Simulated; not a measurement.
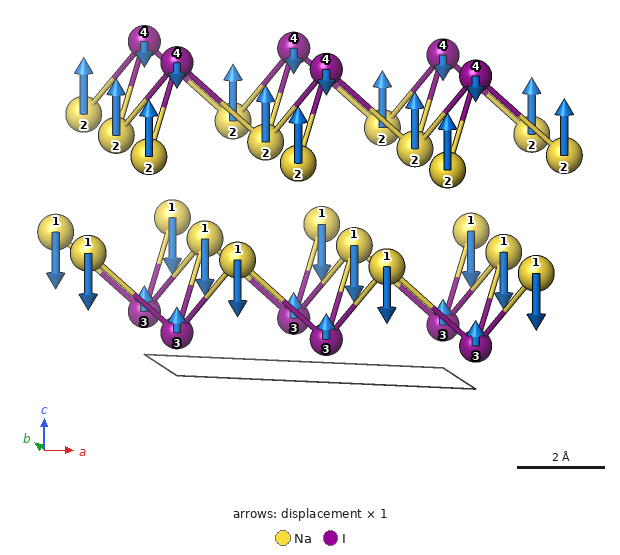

This is a relaxation of a free-standing layer of NaI (a generated structure, set up in P-3m1) (coarse preliminary run). The starting structure is drawn; blue arrows show the displacements (the part carried along by the change of the cell is left out), at their true length.

The picture is a ball-and-stick view of the 2 × 1 repeat of the cell, outlined in the plane, without the vacuum, seen slightly off an axis.

Computed with DFT PBE, scalar-relativistic, plane waves, PAW.

Input
```yaml
crystal:
  lattice:
    - [3.62185225, 0.0, 0.0]
    - [-1.81092561, 3.13661586, 0.0]
    - [0.0, 0.0, 21.0]
  atoms:
    - { symbol: Na, position: [0.33333333, 0.66666667, 0.44121778] }
    - { symbol: Na, position: [0.66666667, 0.33333333, 0.55878222] }
    - { symbol: I, position: [0.0, 0.0, 0.35032653] }
    - { symbol: I, position: [0.0, 0.0, 0.64967347] }
  periodic: [true, true, false]
basis:
  ecutwfc: 420
kpoints:
  mp_grid: { grid: [6, 6, 1] }
hamiltonian:
  xc: pbe
scf:
  occupations: { method: gaussian, width: 0.1 }
  lower_state_search: "off"
output:
  forces: true
  stress: true
  eigenvalues: true
relax:
  adjacent_minimum: "off"
  f_tol: 0.04
  max_steps: 70
  cell: { stress_2d_tol: 0.16 }
```

Command:
```bash
dft run input.yaml --threads 1 --pin off --max-ram 2048MiB --backend cpu --events-out ev --progress --plain --runs-dir out
```

### Describe the change and its energy.

After 17 accepted moves (21 points after the start) the energy has fallen by 870 meV per atom. Largest force component: 0.74 eV/Å at the start, 0.02 eV/Å at the end. The line search rejected the trial step at point 6 of the run, counted from 0. The SCF was repeated 3 times at an unchanged geometry on a basis and grid sized afresh for the cell, which shifted the energy by 80.2 meV per atom at most. The largest moves relative to the cell and the layer's centre, 1.34 Å, are those of Na1 and Na2. Na1 goes along the normal (−c). By element the largest moves are Na 1.34 Å, I 0.62 Å. In the plane the drawn cell goes a 7.244 → 10.386 Å (+43.4 %), b 3.622 → 5.193 Å (+43.4 %). Near-neighbour distances that change, for instance: Na1–Na2 3.235 → 5.961 Å, Na1–I3 2.831 → 2.999 Å. Among the angles between lasting bonds that change: I3–Na1–I3 79.5° → 120.0°, Na1–I3–Na1 79.5° → 120.0°. The program noted that it reset the height of the cell. Cost: 83 s on 1 thread of AMD EPYC 9R45 96-Core Processor (Zen 5) (shared host), peak memory 0.89 GiB.
